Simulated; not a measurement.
# Li on Nb(100): change of the work function

Wanted: Δφ(θ) for Li/Nb(100), starting from the hollow site.

Main program and level: unnamed code; plane-wave DFT, PBE-D3(BJ), built-in PAW.

## Step 1: The starting structure

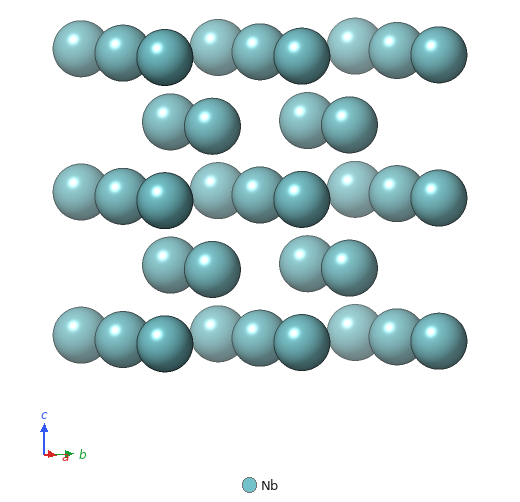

Start, viewed from the side, with the c axis up; niobium teal. 2×2×1 cells are drawn. Some periodic images of atoms are drawn too.

The cell holds 5 atoms: 5 Nb. Cell: a = 3.300 Å, b = 3.300 Å, c = 24.600 Å, α = 90.0°, β = 90.0°, γ = 90.0°. Vacuum lies along c.

## Step 2: The clean slab

The bare slab comes first, as the zero from which every change is counted. The two lowest layers are held at bulk places and the upper ones relax. The dipole correction removes the false field that a one-sided slab makes across the periodic vacuum, so each face gets a flat vacuum level of its own.

The input, input.yaml:

```yaml
crystal:
  lattice:
    - [3.3, 0.0, 0.0]
    - [0.0, 3.3, 0.0]
    - [0.0, 0.0, 24.6]
  atoms:
    - { symbol: Nb, position: [0.0, 0.0, 0.3658536585] }
    - { symbol: Nb, position: [0.5, 0.5, 0.4329268293] }
    - { symbol: Nb, position: [0.0, 0.0, 0.5] }
    - { symbol: Nb, position: [0.5, 0.5, 0.5670731707] }
    - { symbol: Nb, position: [0.0, 0.0, 0.6341463415] }
kpoints:
  mp_grid: { grid: [9, 9, 1] }
hamiltonian:
  xc: pbe
  dispersion: d3bj
scf:
  occupations: { method: fermi_dirac, width: 0.1 }
  convergence: { dr2_threshold: 1.0e-08 }
efield:
  axis: 3
  dipole_correction: true
  ramp_position: 0.97
  ramp_width: 0.06
relax:
  f_tol: 0.02
  max_steps: 60
  constraints: [{ sites: [0, 1] }]
output:
  write_potential: true
  write_density: true
  volumetric_format: npy
```

The run is started by

```console
> dft run input.yaml --threads 4 --pin off --max-ram 12288MiB --backend cpu --events-out ev --progress --plain --runs-dir out
```

Numbers of over 12 decimals in the logs are rounded to 6 here.

The log of the run:

```text
Engine: dft, aarch64-unknown-linux-gnu
Pseudopotentials: kind: paw
Pseudopotential: Nb, paw, valence charge 13, recommended cutoff 420 eV (normal), Nb.paw
Functional definition: PBE
  parameter kappa = 0.804
  parameter beta = 0.066725
  exchange = pbe_x(kappa = kappa, mu = beta*pi^2/3)
  correlation = pbe_c(beta = beta)
Crystal: 5 atoms, lattice volume = 267.894 Å³
Basis set: ecut = 420 eV, 5307 PW (Γ), exchange–correlation on 48×48×360 points (8 copies of the dense FFT grid, shifted against one another)
Bands: 39, of which v1, the nominal top of the filled ones, is band 33 counted from 1 (32 counted from 0)
Symmetry: 8 space group operations
k-points: 15 of 81
Non-local potential: Nb, projectors of the file, l = 0: 3, l = 1: 2, l = 2: 2, l = 3: 1
PAW form: soft (Blöchl's): semilocal exchange-correlation on the pseudo side does not see the compensation charge
PAW one-centre angular grid: Nb, 590 points (default); XC on 64 Gauss nodes
Initial density: superposition of atomic densities (neutral atoms: chi_scale 0, normalization atom), corrected by the library's trained network
Initial wavefunctions: pseudopotential atomic-orbital guess
Functional: x = pbe(κ = 0.804, μ = 0.219515), c = pbe(β = 0.066725)
SCF iter   1: F=—  HF=-22760.726145 eV  |F-HF|=—  |Δ(HF+E_count)|=         —  Δρ=8.16e-3  dr2=2.43e0  ethr=1.77e-3  p=0.000 e·Å  D=1.38e-14 V/Å  ΔV_dip=-0.00 eV  dr2_dipole=4.47e-9  V_vac-E_F(+/−)=3.96/3.96 eV  ⟨swp⟩=8.3  Hψ=2741  notcnv=0
efield: sawtooth ramp at fractional position 0.9700 (set: `efield.ramp_position`, or a place that a band, a saddle search or an elastic batch's reference lends), width 0.0600; the density the first Hamiltonian is built on has a dipole p = 0.000 e·Å; the dipole correction subtracts the counter field D = 1.38e-14 V/Å, which shifts the + side's vacuum level by -0.00 eV against the − side's; the planar-averaged density in the ramp window peaks in size at 1.6e-5 e/Å³
preconditioner: auto → LDOS  [metal: Δε(μ)=0.044 eV  Ē_g=2.893 eV  σ=0.100 eV  W_gap=0.11  n_scr=44 (ndim 8)  ℏωp=11.3 eV  f_vac=0.572  D(μ)=6.76/eV (n_scr^D=44)  β→1.0]
SCF iter   2: F=—  HF=-22760.654306 eV  |F-HF|=—  |Δ(HF+E_count)|=   7.18e-2  Δρ=4.47e-3  dr2=5.41e-1  ethr=1.77e-3  p=0.000 e·Å  D=1.84e-5 V/Å  ΔV_dip=-0.00 eV  dr2_dipole=1.08e-7  V_vac-E_F(+/−)=3.64/3.64 eV  ⟨swp⟩=2.4  Hψ=781  notcnv=0
SCF iter   3: F=—  HF=-22760.638552 eV  |F-HF|=—  |Δ(HF+E_count)|=   1.58e-2  Δρ=6.61e-4  dr2=3.40e-3  ethr=8.33e-4  p=0.000 e·Å  D=5.46e-6 V/Å  ΔV_dip=-0.00 eV  dr2_dipole=2.17e-9  V_vac-E_F(+/−)=3.72/3.72 eV  ⟨swp⟩=1.9  Hψ=673  notcnv=0
SCF iter   4: F=—  HF=-22760.639701 eV  |F-HF|=—  |Δ(HF+E_count)|=   1.15e-3  Δρ=2.80e-4  dr2=4.79e-4  ethr=5.23e-6  p=0.000 e·Å  D=3.46e-6 V/Å  ΔV_dip=-0.00 eV  dr2_dipole=6.49e-10  V_vac-E_F(+/−)=3.70/3.70 eV  ⟨swp⟩=2.3  Hψ=806  notcnv=0
SCF iter   5: F=—  HF=-22760.639708 eV  |F-HF|=—  |Δ(HF+E_count)|=   7.61e-6  Δρ=1.13e-4  dr2=7.09e-5  ethr=7.37e-7  p=0.000 e·Å  D=1.21e-6 V/Å  ΔV_dip=-0.00 eV  dr2_dipole=5.57e-11  V_vac-E_F(+/−)=3.71/3.71 eV  ⟨swp⟩=2.1  Hψ=833  notcnv=0
SCF iter   6: F=—  HF=-22760.639695 eV  |F-HF|=—  |Δ(HF+E_count)|=   1.36e-5  Δρ=2.79e-5  dr2=1.36e-5  ethr=1.09e-7  p=0.000 e·Å  D=5.96e-7 V/Å  ΔV_dip=-0.00 eV  dr2_dipole=6.56e-13  V_vac-E_F(+/−)=3.71/3.71 eV  ⟨swp⟩=2.3  Hψ=795  notcnv=0
SCF iter   7: F=—  HF=-22760.639697 eV  |F-HF|=—  |Δ(HF+E_count)|=   2.37e-6  Δρ=1.33e-5  dr2=1.61e-6  ethr=2.09e-8  p=0.000 e·Å  D=1.21e-7 V/Å  ΔV_dip=-0.00 eV  dr2_dipole=4.50e-15  V_vac-E_F(+/−)=3.72/3.72 eV  ⟨swp⟩=2.1  Hψ=739  notcnv=0
SCF iter   8: F=—  HF=-22760.639780 eV  |F-HF|=—  |Δ(HF+E_count)|=   8.34e-5  Δρ=4.05e-6  dr2=1.79e-7  ethr=2.47e-9  p=0.000 e·Å  D=4.46e-8 V/Å  ΔV_dip=-0.00 eV  dr2_dipole=9.64e-16  V_vac-E_F(+/−)=3.72/3.72 eV  ⟨swp⟩=2.0  Hψ=796  notcnv=0
SCF iter   9: F=—  HF=-22760.639780 eV  |F-HF|=—  |Δ(HF+E_count)|=   4.74e-8  Δρ=1.81e-6  dr2=3.24e-8  ethr=2.76e-10  p=0.000 e·Å  D=1.47e-8 V/Å  ΔV_dip=-0.00 eV  dr2_dipole=4.58e-16  V_vac-E_F(+/−)=3.72/3.72 eV  ⟨swp⟩=2.5  Hψ=1062  notcnv=0
SCF iter  10: F=-22760.639780 eV  HF=-22760.639780 eV  |F-HF|=7.02e-10  |Δ(HF+E_count)|=   7.63e-9  Δρ=4.56e-7  dr2=9.39e-10  ethr=1.54e-11  p=0.000 e·Å  D=6.66e-9 V/Å  ΔV_dip=-0.00 eV  dr2_dipole=3.45e-14  V_vac-E_F(+/−)=3.72/3.72 eV  ⟨swp⟩=9.4  Hψ=4138  notcnv=0
SCF 1 converged in 10 iterations: F = -22760.639780 eV  dr2 = 9.39e-10
  greatest PAW one-centre occupation: 0.998 electrons in one spin orbital (limit 2), on the Nb atom at site 1 (counted from 0), in its partial waves of l = 0
relax step   1: F+E_penalty+E_count = -22760.63978045 eV  Δ(F+E_penalty+E_count) = +0.000e0 eV  max|allowed force component| = 1.330e0 eV/Å  Δτ_max = 0.0000 Å  (10 SCF iters, accepted)
Initial density: handed on by an earlier stage of this run
Initial wavefunctions: those handed on with the density
iter 1 solved again at ethr=2.93e-3 eV; its pass at ethr=3.10e-3 eV (dr2=1.91e0 eV) is discarded
SCF iter   1: F=—  HF=-22760.891305 eV  |F-HF|=—  |Δ(HF+E_count)|=         —  Δρ=1.27e-2  dr2=2.42e0  ethr=2.93e-3  p=0.000 e·Å  D=2.67e-8 V/Å  ΔV_dip=-0.00 eV  dr2_dipole=4.72e-1  V_vac-E_F(+/−)=3.80/3.80 eV  ⟨swp⟩=1.1  Hψ=2169  notcnv=0
efield: sawtooth ramp at fractional position 0.9700 (set: `efield.ramp_position`, or a place that a band, a saddle search or an elastic batch's reference lends), width 0.0600; the density the first Hamiltonian is built on has a dipole p = 0.000 e·Å; the dipole correction subtracts the counter field D = 2.67e-8 V/Å, which shifts the + side's vacuum level by -0.00 eV against the − side's; the planar-averaged density in the ramp window peaks in size at 3.8e-7 e/Å³
preconditioner: auto → LDOS  [metal: Δε(μ)=0.037 eV  Ē_g=2.937 eV  σ=0.100 eV  W_gap=0.09  n_scr=44 (ndim 8)  ℏωp=11.3 eV  f_vac=0.575  D(μ)=6.26/eV (n_scr^D=44)  β→1.0]
SCF iter   2: F=—  HF=-22760.785717 eV  |F-HF|=—  |Δ(HF+E_count)|=   1.06e-1  Δρ=5.65e-3  dr2=1.95e-1  ethr=2.93e-3  p=0.007 e·Å  D=4.88e-3 V/Å  ΔV_dip=-0.12 eV  dr2_dipole=3.96e-3  V_vac-E_F(+/−)=3.63/3.75 eV  ⟨swp⟩=2.0  Hψ=830  notcnv=0
SCF iter   3: F=—  HF=-22760.768050 eV  |F-HF|=—  |Δ(HF+E_count)|=   1.77e-2  Δρ=1.91e-3  dr2=3.70e-2  ethr=3.00e-4  p=0.006 e·Å  D=4.34e-3 V/Å  ΔV_dip=-0.11 eV  dr2_dipole=2.05e-3  V_vac-E_F(+/−)=3.64/3.74 eV  ⟨swp⟩=2.4  Hψ=946  notcnv=0
SCF iter   4: F=—  HF=-22760.765195 eV  |F-HF|=—  |Δ(HF+E_count)|=   2.85e-3  Δρ=4.05e-4  dr2=1.61e-3  ethr=5.69e-5  p=0.008 e·Å  D=5.26e-3 V/Å  ΔV_dip=-0.13 eV  dr2_dipole=1.65e-4  V_vac-E_F(+/−)=3.60/3.73 eV  ⟨swp⟩=2.1  Hψ=768  notcnv=0
[...]
SCF iter   6: F=—  HF=-22760.787491 eV  |F-HF|=—  |Δ(HF+E_count)|=   1.60e-5  Δρ=4.93e-5  dr2=2.75e-5  ethr=1.93e-7  p=0.009 e·Å  D=5.83e-3 V/Å  ΔV_dip=-0.14 eV  dr2_dipole=8.19e-6  V_vac-E_F(+/−)=3.59/3.73 eV  ⟨swp⟩=2.0  Hψ=775  notcnv=0
SCF iter   7: F=—  HF=-22760.787472 eV  |F-HF|=—  |Δ(HF+E_count)|=   1.95e-5  Δρ=1.41e-5  dr2=2.98e-6  ethr=4.22e-8  p=0.008 e·Å  D=5.29e-3 V/Å  ΔV_dip=-0.13 eV  dr2_dipole=1.91e-7  V_vac-E_F(+/−)=3.60/3.73 eV  ⟨swp⟩=2.0  Hψ=755  notcnv=0
SCF iter   8: F=—  HF=-22760.787560 eV  |F-HF|=—  |Δ(HF+E_count)|=   8.78e-5  Δρ=4.99e-6  dr2=1.21e-7  ethr=4.58e-9  p=0.008 e·Å  D=5.18e-3 V/Å  ΔV_dip=-0.13 eV  dr2_dipole=1.96e-9  V_vac-E_F(+/−)=3.60/3.73 eV  ⟨swp⟩=2.3  Hψ=873  notcnv=0
SCF iter   9: F=—  HF=-22760.787560 eV  |F-HF|=—  |Δ(HF+E_count)|=   1.74e-7  Δρ=1.83e-6  dr2=3.18e-8  ethr=1.54e-11  p=0.008 e·Å  D=5.14e-3 V/Å  ΔV_dip=-0.13 eV  dr2_dipole=2.60e-9  V_vac-E_F(+/−)=3.60/3.73 eV  ⟨swp⟩=10.7  Hψ=4605  notcnv=0
SCF iter  10: F=-22760.787560 eV  HF=-22760.787560 eV  |F-HF|=1.87e-9  |Δ(HF+E_count)|=   1.23e-8  Δρ=5.79e-7  dr2=3.72e-9  ethr=1.54e-11  p=0.008 e·Å  D=5.13e-3 V/Å  ΔV_dip=-0.13 eV  dr2_dipole=5.54e-10  V_vac-E_F(+/−)=3.60/3.73 eV  ⟨swp⟩=9.3  Hψ=4047  notcnv=0
SCF 3 converged in 10 iterations: F = -22760.787560 eV  dr2 = 3.72e-9
relax step   3: F+E_penalty+E_count = -22760.78755983 eV  Δ(F+E_penalty+E_count) = -2.251e-2 eV  max|allowed force component| = 4.168e-1 eV/Å  Δτ_max = 0.1940 Å  (10 SCF iters, accepted)
[...]
relax step   4: F+E_penalty+E_count = -22760.80557715 eV  Δ(F+E_penalty+E_count) = -1.802e-2 eV  max|allowed force component| = 1.033e-1 eV/Å  Δτ_max = 0.0983 Å  (9 SCF iters, accepted)
SCF iter   1: F=—  HF=-22760.806794 eV  |F-HF|=—  |Δ(HF+E_count)|=         —  Δρ=9.66e-4  dr2=9.40e-3  ethr=4.46e-4  p=0.008 e·Å  D=5.26e-3 V/Å  ΔV_dip=-0.13 eV  dr2_dipole=3.18e-4  V_vac-E_F(+/−)=3.60/3.73 eV  ⟨swp⟩=2.0  Hψ=862  notcnv=0
efield: sawtooth ramp at fractional position 0.9700 (set: `efield.ramp_position`, or a place that a band, a saddle search or an elastic batch's reference lends), width 0.0600; the density the first Hamiltonian is built on has a dipole p = 0.008 e·Å; the dipole correction subtracts the counter field D = 5.26e-3 V/Å, which shifts the + side's vacuum level by -0.13 eV against the − side's; the planar-averaged density in the ramp window peaks in size at 2.9e-7 e/Å³
preconditioner: auto → LDOS  [metal: Δε(μ)=0.033 eV  Ē_g=2.922 eV  σ=0.100 eV  W_gap=0.08  n_scr=44 (ndim 8)  ℏωp=11.3 eV  f_vac=0.579  D(μ)=6.13/eV (n_scr^D=34)  β→1.0]
SCF iter   2: F=—  HF=-22760.806331 eV  |F-HF|=—  |Δ(HF+E_count)|=   4.63e-4  Δρ=3.81e-4  dr2=1.74e-3  ethr=1.45e-5  p=0.009 e·Å  D=5.81e-3 V/Å  ΔV_dip=-0.14 eV  dr2_dipole=6.84e-5  V_vac-E_F(+/−)=3.59/3.73 eV  ⟨swp⟩=1.9  Hψ=744  notcnv=0
SCF iter   3: F=—  HF=-22760.806269 eV  |F-HF|=—  |Δ(HF+E_count)|=   6.20e-5  Δρ=1.09e-4  dr2=1.75e-4  ethr=2.68e-6  p=0.008 e·Å  D=5.48e-3 V/Å  ΔV_dip=-0.13 eV  dr2_dipole=1.42e-5  V_vac-E_F(+/−)=3.59/3.73 eV  ⟨swp⟩=2.0  Hψ=766  notcnv=0
SCF iter   4: F=—  HF=-22760.806260 eV  |F-HF|=—  |Δ(HF+E_count)|=   8.60e-6  Δρ=3.11e-5  dr2=7.71e-6  ethr=2.69e-7  p=0.008 e·Å  D=5.50e-3 V/Å  ΔV_dip=-0.14 eV  dr2_dipole=1.37e-6  V_vac-E_F(+/−)=3.59/3.73 eV  ⟨swp⟩=2.4  Hψ=801  notcnv=0
SCF iter   5: F=—  HF=-22760.806329 eV  |F-HF|=—  |Δ(HF+E_count)|=   6.88e-5  Δρ=7.31e-6  dr2=2.72e-7  ethr=1.19e-8  p=0.008 e·Å  D=5.47e-3 V/Å  ΔV_dip=-0.13 eV  dr2_dipole=5.89e-8  V_vac-E_F(+/−)=3.59/3.73 eV  ⟨swp⟩=2.4  Hψ=827  notcnv=0
SCF iter   6: F=—  HF=-22760.806329 eV  |F-HF|=—  |Δ(HF+E_count)|=   9.90e-8  Δρ=3.57e-6  dr2=1.73e-7  ethr=4.18e-10  p=0.008 e·Å  D=5.45e-3 V/Å  ΔV_dip=-0.13 eV  dr2_dipole=4.03e-8  V_vac-E_F(+/−)=3.59/3.73 eV  ⟨swp⟩=2.8  Hψ=1066  notcnv=0
SCF iter   7: F=—  HF=-22760.806329 eV  |F-HF|=—  |Δ(HF+E_count)|=   1.16e-8  Δρ=1.23e-6  dr2=2.05e-8  ethr=2.66e-10  p=0.008 e·Å  D=5.43e-3 V/Å  ΔV_dip=-0.13 eV  dr2_dipole=2.16e-9  V_vac-E_F(+/−)=3.59/3.73 eV  ⟨swp⟩=1.9  Hψ=640  notcnv=0
SCF iter   8: F=-22760.806329 eV  HF=-22760.806329 eV  |F-HF|=4.22e-10  |Δ(HF+E_count)|=   3.61e-9  Δρ=2.30e-7  dr2=3.99e-10  ethr=1.54e-11  p=0.008 e·Å  D=5.42e-3 V/Å  ΔV_dip=-0.13 eV  dr2_dipole=5.48e-12  V_vac-E_F(+/−)=3.59/3.73 eV  ⟨swp⟩=9.3  Hψ=4052  notcnv=0
SCF 5 converged in 8 iterations: F = -22760.806329 eV  dr2 = 3.99e-10
relax step   5: F+E_penalty+E_count = -22760.80632891 eV  Δ(F+E_penalty+E_count) = -7.518e-4 eV  max|allowed force component| = 4.870e-3 eV/Å  Δτ_max = 0.0164 Å  (8 SCF iters, accepted)
NSCF: frozen V_eff on 15 k-points
the band table was solved once a step of the walk had ended and its energy, with any forces and stress, was formed, with the checks that follow a solve (2545 applications of the Hamiltonian). They found nothing against the state; the energy, forces and stress were not computed again (output.eigenvalues in the input reference)
WARN: The output density's exchange-correlation potential varies sharply where the density is thin. Do not read a vacuum level from v_tot or v_xc, or from such a field of the output density. On a cell that repeats whose density bears no net charge and no dipole along the vacuum's axis use v_es (v_loc + v_h of the components); under efield.dipole_correction with no amplitude use v_es + v_field, which holds any externa [...]
SCF converged after 8 iterations
Free energy (F): -22760.806329 eV
Harris-Foulkes:  -22760.806329 eV  (|F-HF|=4.22e-10)
Internal energy: -22760.599861 eV  (E = F + TS)
E sigma→0 (E₀):  -22760.703095 eV
Entropy (-TS):   -0.206468 eV (-41.294 meV/atom)
Fermi energy:    3.743690 eV
Dipole field:    D = 0.005428 V/Å  (p = 0.008035 e·Å, saw-weighted, corrected)
Work function:   Φ+ = 3.5946 eV   Φ− = 3.7281 eV
Levels:          The Fermi level and band energies are counted from a zero that moves with the ramp; work functions are not
--- Per-component energies (eV) ---
  E_band       = -1265.288048
  E_kinetic    = 1969.300494
  E_local      = -69347.488839  (includes V_loc(G=0)·N_el)
  E_nonlocal   = 602.397069
  E_hartree    = 33554.658749
  E_xc         = -873.989277
  E_vxc        = -1059.675747  (∫ρ·V_xc dr)
  E_paw        = -15367.706988  (= ΣΔE_a)
  E_vpaw       = -539.162120  (= ΣTr[D̂ρ^β])
  E_aug_tail   = 0.000035  (compensation charges beyond the density's cutoff)
  E_efield     = 0.000022  (sawtooth field / dipole correction)
  E_vefield    = 0.020708  (∫n·V_field dr)
  E_ewald      = 26704.847980
  E_disp       = -2.619106  (pairwise vdW)
  E_smearing   = -0.206468  (= −TS)
  E_closure    = -0.000000  (closes the sum)
  Σ components = -22760.806329   (vs F -22760.806329, Δ=0.00e0)
--- Forces (eV/Å), atoms counted from 1 ---
  atom   1  Nb    -0.00000000     0.00000000     1.41212331
  atom   2  Nb     0.00000000     0.00000000    -1.41005400
  atom   3  Nb     0.00000000     0.00000000    -0.00301869
  atom   4  Nb    -0.00000000     0.00000000     0.00486971
  atom   5  Nb     0.00000000     0.00000000    -0.00392689
  max |Σ_I F_I| component: 6.55e-6 eV/Å
--- Band table (eV; the first three rows and the last of 15) ---
  k-point 0: bands = [... 29 lower, 3.8837, 3.9353, 3.9365, 3.9365, 4.1167, 4.1167, 4.5794, 4.5873, ... 2 higher]
  k-point 1: bands = [... 29 lower, 3.4870, 3.5961, 3.7889, 3.9596, 4.0893, 4.2682, 4.3072, 4.6209, ... 2 higher]
  k-point 2: bands = [... 29 lower, 2.9934, 3.1441, 3.5667, 3.6729, 3.9915, 4.0610, 4.8150, 5.1618, ... 2 higher]
  k-point 14: bands = [... 29 lower, 2.6976, 2.7375, 3.6784, 3.7856, 5.5807, 5.5986, 5.8450, 5.9006, ... 2 higher]
--- Relaxed structure (5 steps of the walk, 5 accepted, 0 SCFs on fresh bases) ---
  F+E_penalty+E_count = -22760.80632891 eV   max|allowed force component| = 4.870e-3 eV/Å
  atoms:
    - { symbol: Nb, position: [0.0, 0.0, 0.365854] }
    - { symbol: Nb, position: [0.5, 0.5, 0.432927] }
    - { symbol: Nb, position: [0, 0.0, 0.498552] }
    - { symbol: Nb, position: [0.5, 0.5, 0.566393] }
    - { symbol: Nb, position: [0, 0.0, 0.624369] }
```

Elapsed: 20 s, on 4 threads of Arm Neoverse V1, shared host; peak memory 0.59 GiB.

Relaxation path:

```
step  energy less that of the first step (eV)  largest force component (eV/Å)
   1                                   0.0000                          1.3296
   2                                  -0.1253                          0.8818
   3                                  -0.1478                          0.4168
   4                                  -0.1658                          0.1033
   5                                  -0.1665                          0.0049
```

The run keeps the 8 symmetry operations that it works with, so distortions that break them were not tested.

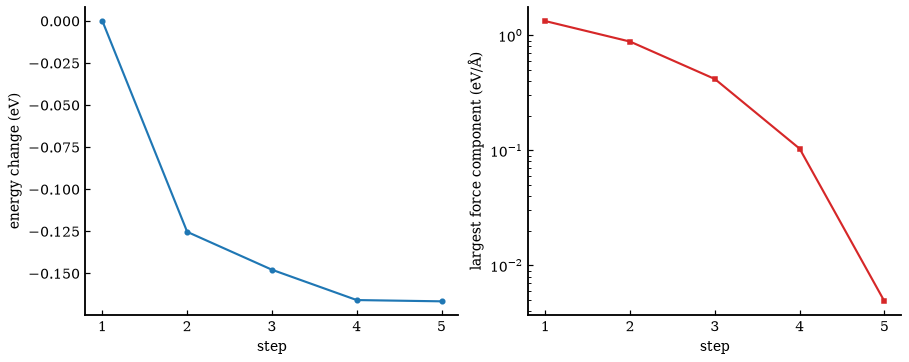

Energy and largest force along the relaxation.

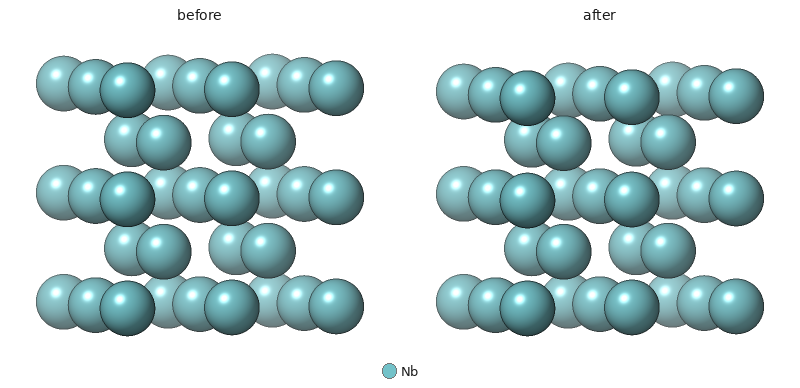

The structure before and after the relaxation, drawn at the same scale.

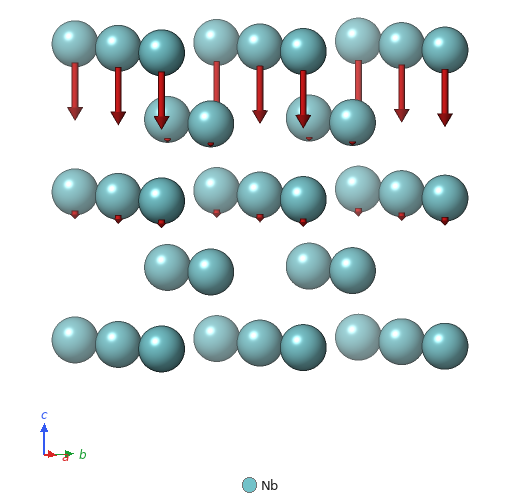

Displacements in the relaxation, exaggerated; the longest in the cell stands for 0.24 Å. 2×2×1 cells are drawn. Some periodic images of atoms are drawn too.

The atoms that moved most (Å):

```
atom     dx     dy      dz  length
 Nb5  0.000  0.000  -0.241   0.241
 Nb3  0.000  0.000  -0.036   0.036
 Nb4  0.000  0.000  -0.017   0.017
```

The relaxed structure:

```xyz
5
Lattice="3.3000 0.0000 0.0000 0.0000 3.3000 0.0000 0.0000 0.0000 24.6000" Properties=species:S:1:pos:R:3
Nb    0.0000    0.0000    9.0000
Nb    1.6500    1.6500   10.6500
Nb    0.0000    0.0000   12.2644
Nb    1.6500    1.6500   13.9333
Nb    0.0000    0.0000   15.3595
```

This step gave:

```
energy at zero smearing        : -22760.7031 eV
work function, upper face      : 3.595 eV
work function, lower face      : 3.728 eV
dipole along the normal        : 0.008035 e·Å
step between the vacuum levels : -0.1335 eV
```

(Continued in part 2 of 5.)

[Logs are printed without paths, hosts, clocks, repeated set-up lines and the standing remarks that a program may print on its own settings, such as how far it seeks lower states.]

[Hosts, paths, dates, database ids (printed as entryN), source tags and the programs' standing remarks are cut or masked in the printed files.]

[Maps of the electrostatic potential energy from the program leave out the sawtooth potential of an applied field or a dipole correction, so their vacuum need not be flat; planar profiles and work functions include it.]
